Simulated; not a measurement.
## Run report: Yb, band-structure calculation (part 1 of 2)

System: Yb (P6₃/mmc, 4 atoms in the cell).
Method: DFT, PBE, all-electron LAPW, scalar-relativistic, no spin polarisation.

It belongs to a series of runs on one base structure; here: volume scaled by 0.4, LAPW.

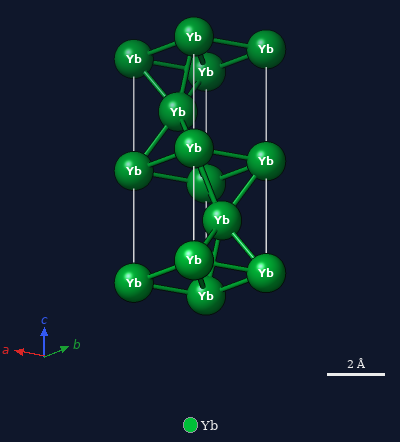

Figure 1. The input geometry (ball-and-stick view of the cell of the calculation, seen at an oblique angle).

Summary:

```tsv
quantity	value
outcome	converged
space group (tolerance 0.01 Å)	P6₃/mmc (194)
electrons in bands	160
free energy	−1530161.3738 eV
Fermi energy	31.561 eV
pressure	89.87 GPa
electronic character	metal
largest force (length of the vector)	under 0.001 eV/Å
hardware	2 threads of Arm Neoverse V1, 24 GiB of memory available, shared host
wall time	1.7 min (CPU time 3.5 min)
peak memory	0.81 GiB
```

Remarks:

The cell is under a pressure of 90 GPa at this level, so it is not at its volume of zero pressure.

The input:
```yaml
crystal:
  lattice:
    - [2.7230696581, 0.0, 0.0]
    - [-1.361534829, 2.3582475002, 0.0]
    - [0.0, 0.0, 8.8731167603]
  atoms:
    - { symbol: Yb, position: [0.0, 0.0, 0.0] }
    - { symbol: Yb, position: [0.0, 0.0, 0.5] }
    - { symbol: Yb, position: [0.3333333333, 0.6666666667, 0.25] }
    - { symbol: Yb, position: [0.6666666667, 0.3333333333, 0.75] }
kpoints:
  mp_grid: { grid: [11, 11, 3] }
  band_path:
    path:
      - [0.0, 0.0, 0.0]
      - [0.5, 0.0, 0.0]
      - [0.3333333333, 0.3333333333, 0.0]
      - [0.0, 0.0, 0.0]
      - [0.0, 0.0, 0.5]
      - [0.5, 0.0, 0.5]
      - [0.3333333333, 0.3333333333, 0.5]
      - [0.0, 0.0, 0.5]
      - [0.5, 0.0, 0.5]
    npoints: 8
scf:
  occupations: { method: fermi_dirac, width: 0.08 }
hamiltonian:
  xc: pbe
  pseudopotentials: { kind: all_electron, lapw: { basis_error: 0.001 } }
output:
  forces: true
  stress: true
  eigenvalues: true
  populations: true
  dos: { projected: true, de: 0.2, e_range: [-14, 8] }
```

Command:
```bash
dft run input.yaml --threads 2 --pin off --max-ram 6144MiB --backend cpu --events-out ev --progress --plain --runs-dir out
```

What the program printed:
```
Yb: projections on atomic orbitals take those of the free atom 1s2 2s2 2p6 3s2 3p6 3d10 4s2 4p6 4d10 4f14 5s2 5p6 5d0 6s2, of charge +0.00 (hamiltonian.pseudopotentials.projection_atoms)
LAPW: plane waves up to 9.716 Å⁻¹, error target 1.0e-3 eV per atom; small_component_spin mean_spin; Yb in spheres of 1.359 Å, 40 of its electrons in bands, Dirac shells [] (how accurate: hamiltonian.pseudopotentials.lapw.basis_error, Limitations)
Engine: dft, aarch64-unknown-linux-gnu
Pseudopotentials: kind: all_electron
Pseudopotential: Yb, LAPW, valence charge 40, lapw/all_electron/scalar/gaussian/Yb, Koelling and Harmon's equation, gaussian nucleus
Functional definition: PBE
  parameter kappa = 0.804
  parameter beta = 0.06672455060314922
  exchange = pbe_x(kappa = kappa, mu = beta*pi^2/3)
  correlation = pbe_c(beta = beta)
Crystal: 4 atoms, lattice volume = 56.980 Å³
Basis set: ecut = 359.62960508262006 eV, 909 PW (Γ), exchange–correlation at level 2
Bands: 96, of which v1, the nominal top of the filled ones, is band 80 counted from 1 (79 counted from 0)
Symmetry: 24 space group operations
Space group: P63/mmc (ITA 194), of the structure as read, at distance tolerance 3.8e-5 Å
k-points: 32 of 363
Non-local potential: Yb, projectors of the file, none
Initial density: superposition of atomic densities (chi_scale 0.1, normalization cell)
Initial wavefunctions: plane waves of lowest kinetic energy (no species holds an atomic orbital)
Functional: x = pbe(κ = 0.804, μ = 0.2195149727645171), c = pbe(β = 0.06672455060314922)
iter 1 solved again at ethr=2.61e-3 eV; its pass at ethr=1.00e-1 eV (dr2=4.17e0 eV) is discarded
SCF iter   1: F=—  HF=-1530188.342717 eV  |F-HF|=—  |Δ(HF+E_count)|=         —  Δρ=1.18e-1  dr2=4.18e0  ethr=2.61e-3  ⟨swp⟩=2.0  Hψ=18623  notcnv=0
preconditioner: auto → Kerker (q_TF=auto, 3.241 Å⁻¹)  [metal: Δε(μ)=0.003 eV  Ē_g=11.542 eV  σ=0.080 eV  W_gap=0.01  n_scr=38 (ndim 8)  ℏωp=46.1 eV  f_vac=0.000  D(μ)=36.08/eV (n_scr^D=1194)]
SCF iter   2: F=—  HF=-1530416.591401 eV  |F-HF|=—  |Δ(HF+E_count)|=    2.28e2  Δρ=7.87e-2  dr2=1.53e0  ethr=2.61e-3  ⟨swp⟩=3.0  Hψ=10487  notcnv=0
SCF iter   3: F=—  HF=-1530239.053862 eV  |F-HF|=—  |Δ(HF+E_count)|=    1.78e2  Δρ=5.41e-2  dr2=6.92e-1  ethr=9.54e-4  ⟨swp⟩=3.0  Hψ=10115  notcnv=0
iter 4 solved again at ethr=5.45e-6 eV; its pass at ethr=4.32e-4 eV (dr2=8.72e-3 eV) is discarded
SCF iter   4: F=—  HF=-1530161.658280 eV  |F-HF|=—  |Δ(HF+E_count)|=    7.74e1  Δρ=7.27e-3  dr2=8.72e-3  ethr=5.45e-6  ⟨swp⟩=2.1  Hψ=17054  notcnv=0
SCF iter   5: F=—  HF=-1530161.625247 eV  |F-HF|=—  |Δ(HF+E_count)|=   3.30e-2  Δρ=6.24e-3  dr2=7.15e-3  ethr=5.45e-6  ⟨swp⟩=2.0  Hψ=9377  notcnv=0
SCF iter   6: F=—  HF=-1530161.476369 eV  |F-HF|=—  |Δ(HF+E_count)|=   1.49e-1  Δρ=8.44e-3  dr2=1.15e-1  ethr=4.47e-6  ⟨swp⟩=3.0  Hψ=9682  notcnv=0
SCF iter   7: F=—  HF=-1530161.804306 eV  |F-HF|=—  |Δ(HF+E_count)|=   3.28e-1  Δρ=1.38e-2  dr2=9.78e-2  ethr=4.47e-6  ⟨swp⟩=3.0  Hψ=10436  notcnv=0  recentre
SCF iter   8: F=—  HF=-1530161.450589 eV  |F-HF|=—  |Δ(HF+E_count)|=   3.54e-1  Δρ=6.06e-3  dr2=1.69e-2  ethr=4.47e-6  ⟨swp⟩=3.0  Hψ=9609  notcnv=0
SCF iter   9: F=—  HF=-1530161.409794 eV  |F-HF|=—  |Δ(HF+E_count)|=   4.08e-2  Δρ=3.79e-3  dr2=6.48e-3  ethr=4.47e-6  ⟨swp⟩=2.0  Hψ=9000  notcnv=0
SCF iter  10: F=—  HF=-1530161.376328 eV  |F-HF|=—  |Δ(HF+E_count)|=   3.35e-2  Δρ=1.18e-3  dr2=9.57e-4  ethr=4.05e-6  ⟨swp⟩=2.0  Hψ=9339  notcnv=0
SCF iter  11: F=—  HF=-1530161.374093 eV  |F-HF|=—  |Δ(HF+E_count)|=   2.24e-3  Δρ=3.93e-4  dr2=1.00e-4  ethr=5.98e-7  ⟨swp⟩=2.0  Hψ=9381  notcnv=0
SCF iter  12: F=—  HF=-1530161.373850 eV  |F-HF|=—  |Δ(HF+E_count)|=   2.43e-4  Δρ=7.92e-5  dr2=2.44e-6  ethr=6.25e-8  ⟨swp⟩=2.0  Hψ=9381  notcnv=0
SCF iter  13: F=—  HF=-1530161.373849 eV  |F-HF|=—  |Δ(HF+E_count)|=   1.45e-7  Δρ=5.04e-5  dr2=2.97e-6  ethr=1.53e-9  ⟨swp⟩=2.0  Hψ=9381  notcnv=0
SCF iter  14: F=—  HF=-1530161.373848 eV  |F-HF|=—  |Δ(HF+E_count)|=   9.45e-7  Δρ=1.33e-5  dr2=2.44e-7  ethr=1.53e-9  ⟨swp⟩=2.0  Hψ=9381  notcnv=0
SCF iter  15: F=-1530161.373848 eV  HF=-1530161.373848 eV  |F-HF|=8.45e-8  |Δ(HF+E_count)|=   1.11e-7  Δρ=3.13e-6  dr2=1.07e-8  ethr=1.53e-10  ⟨swp⟩=2.0  Hψ=9381  notcnv=0
SCF 1 converged in 15 iterations: F = -1530161.373848 eV  dr2 = 1.07e-8
```

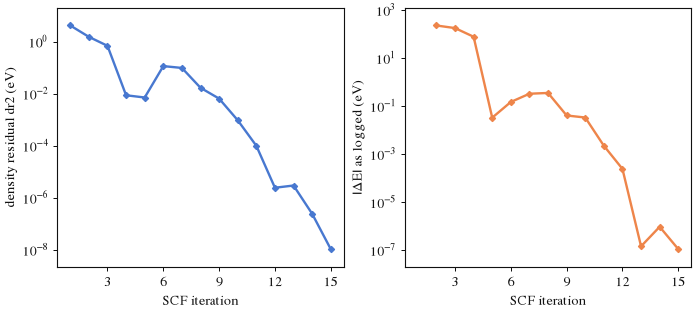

Figure 2. Convergence of the self-consistent field: density residual dr2 and size of the energy change against the SCF iteration. The residual comes down, with one marked jump up, by a factor of about 15, at step 6.

```
NSCF: frozen V_eff on 65 k-points
SCF converged after 15 iterations
Free energy (F): -1530161.373848 eV
Harris-Foulkes:  -1530161.373848 eV  (|F-HF|=8.45e-8)
Internal energy: -1530161.279322 eV  (E = F + TS)
E sigma→0 (E₀):  -1530161.326585 eV
Entropy (-TS):   -0.094527 eV (-23.632 meV/atom)
Fermi energy:    31.561465 eV
--- Per-component energies (eV) ---
  E_band       = -11127.051253
  E_kinetic    = 1692128.146178
  E_xc         = -32031.813852
  E_electrostatic = -3190257.611647  (all electrons and nuclei)
  E_smearing   = -0.094527  (= −TS)
  E_closure    = 0.000000  (closes the sum)
  E_atoms      = -1530165.776838  (free atoms, spherical and without spin; not in F)
  Σ components = -1530161.373848   (vs F -1530161.373848, Δ=0.00e0)
  Basis errors (estimates in eV, not in F): energy 9.0e-5 per atom: plane waves 5.1e-5 (2.6e-5 summed), levels above the bands 8.5e-58, relativity 8.3e-8, radial functions 3.9e-5, core shells 4.9e-7; eigenvalues (radial functions only) 2.2e-7; not estimated: angular momenta, meshes, grids; target (lapw.basis_error) 1.0e-3; muffin-tin radii Yb 1.359 Å
--- Forces (eV/Å), atoms counted from 1 ---
  atom   1  Yb     0.00000000    -0.00000000    -0.00000000
  atom   2  Yb     0.00000000     0.00000000     0.00000000
  atom   3  Yb    -0.00000000     0.00000000     0.00000000
  atom   4  Yb     0.00000000    -0.00000000     0.00000000
  max |Σ_I F_I| component: 9.25e-18 eV/Å
--- Stress (GPa, compression-positive) ---
       89.891187      -0.000000       0.000000
        0.000000      89.891187       0.000000
        0.000000       0.000000      89.836189
  P = ⅓ Tr σ = 89.8729 GPa (898.729 kbar)
--- Band table (eV; the first three rows and the last of 32) ---
  k-point 0: bands = ["-304.7566", "-304.7566", "-304.7473", "-304.7473", "-304.7473", "-304.7473", "-304.7377", "-304.7377", "-304.7377", "-304.7377", "-304.7130", "-304.7130", "-144.5348", "-144.5348", "-144.5257", "-144.5257", "-144.5257", "-144.5257", "-144.5224", "-144.5224", "-144.5224", "-144.5224", "-144.5224", "-144.5224", "-144.5224", "-144.5224", "-144.5015", "-144.5015", "-144.4945", "-144.4945", "-144.4945", "-144.4945", "-20.5959", "-20.2461", "-20.2415", "-19.8673", "4.9576", "6.9907", "6.9910", "8.9649", "8.9649", "9.2341", "9.2341", "9.2470", "9.2470", "9.5295", "9.5295", "9.5527", "25.9296", "28.3432", "28.5209", "28.5853", "29.8801", "29.8983", "30.1059", "30.1248", "30.2420", "30.2785", "30.3702", "30.3702", "30.3836", "30.3836", "30.4740", "30.4740", "30.4740", "30.5004", "30.5004", "30.6448", "30.6448", "30.6468", "30.6468", "30.6561", "30.8845", "30.8845", "30.9258", "30.9258", "30.9451", "30.9527", "30.9579", "30.9655", "34.5251", "34.5321", "34.5384", "34.5384", "34.7799", "34.7799", "35.1088", "35.7654", "35.7654", "36.1441", "36.1441", "38.1998", "39.0005", "39.0005", "40.3432", "40.3432"]
  k-point 1: bands = ["-304.7566", "-304.7566", "-304.7473", "-304.7473", "-304.7473", "-304.7473", "-304.7377", "-304.7377", "-304.7377", "-304.7377", "-304.7130", "-304.7130", "-144.5348", "-144.5348", "-144.5257", "-144.5257", "-144.5257", "-144.5257", "-144.5224", "-144.5224", "-144.5224", "-144.5224", "-144.5224", "-144.5224", "-144.5224", "-144.5224", "-144.5015", "-144.5015", "-144.4945", "-144.4945", "-144.4945", "-144.4945", "-20.5500", "-20.4227", "-20.0589", "-19.9193", "5.2111", "5.9303", "8.1760", "9.0011", "9.0011", "9.1010", "9.1010", "9.1590", "9.3834", "9.3834", "9.4900", "9.4900", "26.4461", "27.6484", "28.4314", "28.6128", "29.8789", "29.9279", "29.9688", "30.0685", "30.2865", "30.3335", "30.3847", "30.3847", "30.3965", "30.3965", "30.4408", "30.4408", "30.4565", "30.4565", "30.5909", "30.6508", "30.7062", "30.7062", "30.7150", "30.7150", "30.8453", "30.8453", "30.8731", "30.8731", "30.9464", "30.9497", "30.9609", "30.9642", "34.3779", "34.7291", "34.7291", "34.8365", "34.9303", "34.9303", "35.5314", "35.5314", "35.8054", "35.8054", "35.8079", "37.4466", "39.5188", "39.5188", "40.2759", "40.2759"]
```
